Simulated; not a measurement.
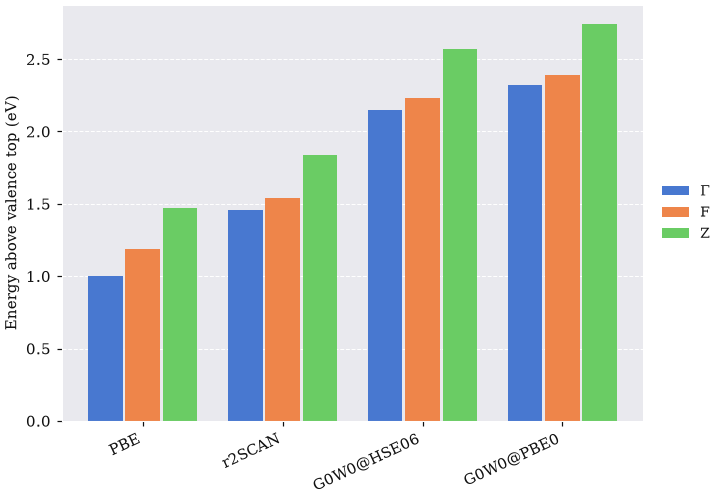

Lowest conduction level at each named k point, counted from the valence-band top at Γ, by several methods on one cell of Ga2AsP (ordered alloy on zincblende lattice), space group R3m, 4 atoms in the primitive cell, relaxed with r2SCAN; a = 3.930 Å, c = 19.260 Å (hexagonal axes). All runs are without spin-orbit coupling and carry no moments. In reduced coordinates of the cell that was run, F is (0.5, 0.5, 0) and Z is (0.5, 0.5, 0.5).

How do the methods rank at Γ?

Answer. From low to high: PBE 1.00, r2SCAN 1.46, G0W0@HSE06 2.15, G0W0@PBE0 2.32 eV.

```csv
method,program,Γ (eV),F (eV),Z (eV)
PBE,unnamed code,1.00,1.19,1.47
r2SCAN,unnamed code,1.46,1.54,1.84
G0W0@HSE06,unnamed code,2.15,2.23,2.57
G0W0@PBE0,unnamed code,2.32,2.39,2.74
```

Settings. PBE: built-in PAW set, 8×8×8 k mesh, 420 eV cutoff, Fermi-Dirac smearing of 0.02 eV. r2SCAN: built-in PAW set, 8×8×8 k mesh, 500 eV cutoff, fixed occupations. G0W0@HSE06: HSE06, built-in PAW set, 4×4×4 k mesh, 420 eV cutoff, fixed occupations, G0W0 with empty bands 470, screening cutoff 180 eV and frequency treatment contour deformation. G0W0@PBE0: PBE0, built-in PAW set, 4×4×4 k mesh, 420 eV cutoff, fixed occupations, G0W0 with empty bands 470, screening cutoff 180 eV and frequency treatment contour deformation.

These are four of the 7 methods that were run on this cell. Spin-orbit coupling is left out, which matters for As. The cell was built by a generator and needn't be a form met in nature. r2SCAN, G0W0@HSE06 and G0W0@PBE0: the PAW data sets were made with another functional. LDA, GGA and most meta-GGA functionals understate gaps. G0W0@HSE06 and G0W0@PBE0: the k mesh is coarse, so the values aren't converged, least of all with exact exchange. G0W0@HSE06 and G0W0@PBE0: the filled d shell of Ga makes GW gaps converge slowly, so they lie under their value at the basis limit. The GW values are at finite bands, cutoffs and mesh, short of the basis limit.

Cost: 4 timed runs behind this (inputs of 4 atoms) took 16 s to 2.4 min of wall time each, on 2 threads of AMD EPYC 7R13 (Zen 3) or Arm Neoverse V1, plus one NVIDIA H100 GPU for 2 of the runs. Of these: PBE band structure, 16 s on 2 threads; r2SCAN single point, 29 s on 2 threads. The times give a sense of scale, and aren't a controlled comparison. The hosts were shared, so the times are rough. The program was a development build.
